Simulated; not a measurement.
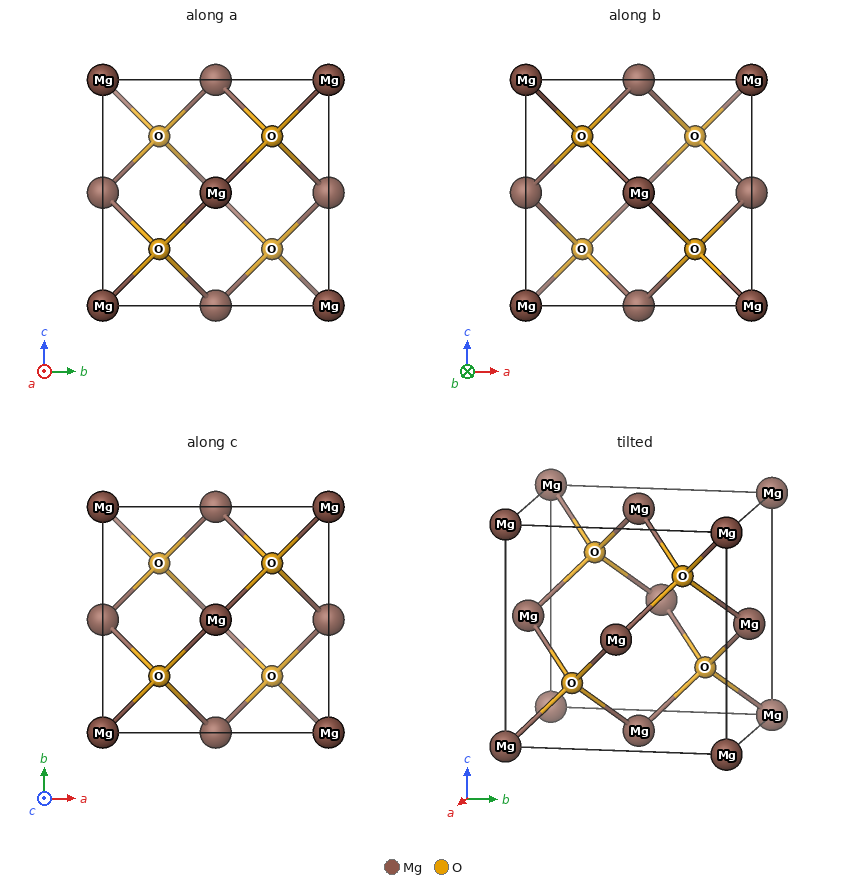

The figure gives a ball-and-stick picture of the atoms, viewed along the a axis, along the b axis, along the c axis and slightly off an axis. The conventional unit cell is drawn as a box.

Lattice parameters: a = 4.5658 Å, b = 4.5658 Å, c = 4.5658 Å, α = 90.000°, β = 90.000°, γ = 90.000°.

Question: From the views, write a CIF in P1 with every atom of the cell.

Answer:
```cif
data_structure
_symmetry_space_group_name_H-M 'P 1'
_symmetry_Int_Tables_number 1
_cell_length_a 4.5658
_cell_length_b 4.5658
_cell_length_c 4.5658
_cell_angle_alpha 90.000
_cell_angle_beta 90.000
_cell_angle_gamma 90.000
_cell_volume 95.18
loop_
_atom_site_label
_atom_site_type_symbol
_atom_site_fract_x
_atom_site_fract_y
_atom_site_fract_z
_atom_site_occupancy
Mg1 Mg 0.0000 0.0000 0.0000 1
O1 O 0.2500 0.2500 0.7500 1
Mg2 Mg 0.0000 0.5000 0.5000 1
O2 O 0.2500 0.7500 0.2500 1
Mg3 Mg 0.5000 0.0000 0.5000 1
O3 O 0.7500 0.2500 0.2500 1
Mg4 Mg 0.5000 0.5000 0.0000 1
O4 O 0.7500 0.7500 0.7500 1
```

The model was built from a structure type filled with these elements by a generator (whether the compound takes this form wasn't checked). The cell was then strained or its atoms displaced on purpose. The program was used for an electronic-structure calculation on it.

Cost: the PBE single point behind this (2 atoms in its input) needed 1 s (wall time) on one thread of Arm Neoverse V1, with a peak memory of 0.25 GiB. Command: `dft run input.yaml --threads 1 --pin off --max-ram 2048MiB --backend cpu --events-out ev --progress --plain --runs-dir out`. The host was shared with other jobs. The program was a development build.
